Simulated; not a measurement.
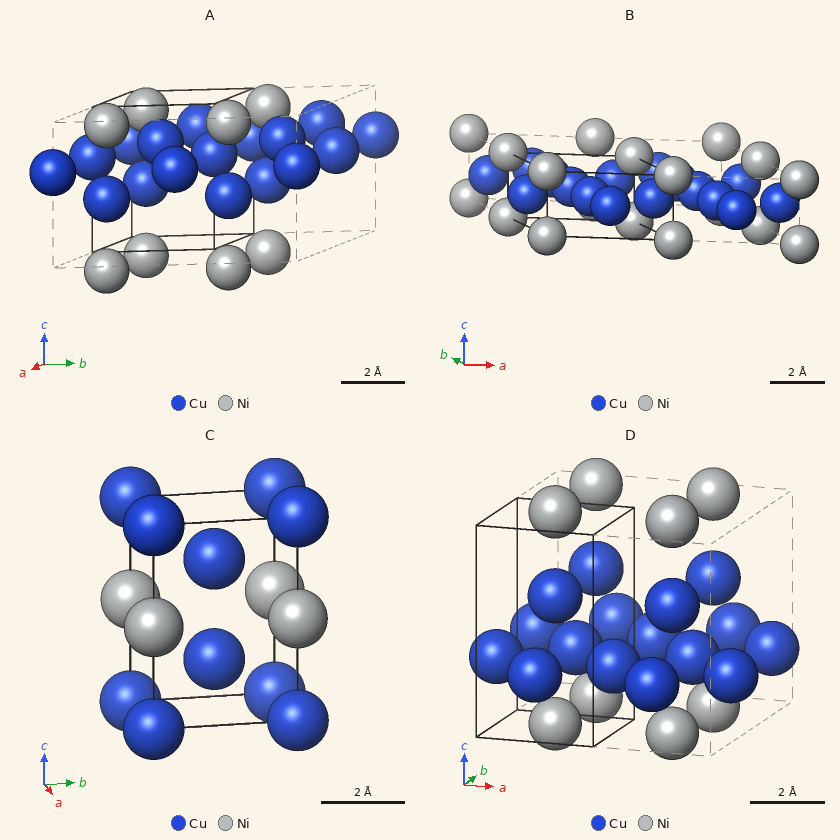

Four structures of Cu3Ni, each relaxed to rest (conventional cells in solid outline, small ones repeated, each panel with its own scale). Method: DFT PBE, scalar-relativistic, plane waves, PAW, without spin polarisation (spin-restricted runs, not always the ground states).

**Name the structure in each panel.**

A: 4 atoms a cell on a primitive hexagonal lattice, P3m1; B: 4 atoms a cell on a primitive hexagonal lattice, P6/mmm; C: 4 atoms a cell on a primitive orthorhombic lattice, Pmmm; D: 4 atoms a cell on a primitive tetragonal lattice, P4mm.

**Rank them by energy, lowest first.**

C, then B (+144 meV/atom), A (+589 meV/atom) and D (+749 meV/atom), energies at zero smearing.

**Collect the results in a table.**

| panel | structure | E − E(lowest) (meV/atom) | volume (Å³/atom) | gap (eV) |
| --- | --- | --- | --- | --- |
| C | Pmmm | 0 | 11.6 | metal |
| B | P6/mmm | 144 | 12.0 | metal |
| A | P3m1 | 589 | 15.8 | metal |
| D | P4mm | 749 | 16.6 | metal |

Some of these may be structure types tried for this composition rather than known phases, and the most stable form need not be among them. Gaps are taken on the k-mesh, the band path or extra points of each run.

Wall time of the runs with 4 atoms in the input: PBE single point, 27 s on 4 threads; PBE cell relaxation (3 runs), 60 s to 12 min each on 1 to 4 threads. They ran on various Arm Neoverse and Intel Xeon processors. This isn't a like-for-like benchmark. The hosts were shared with other jobs. The program was a development build.
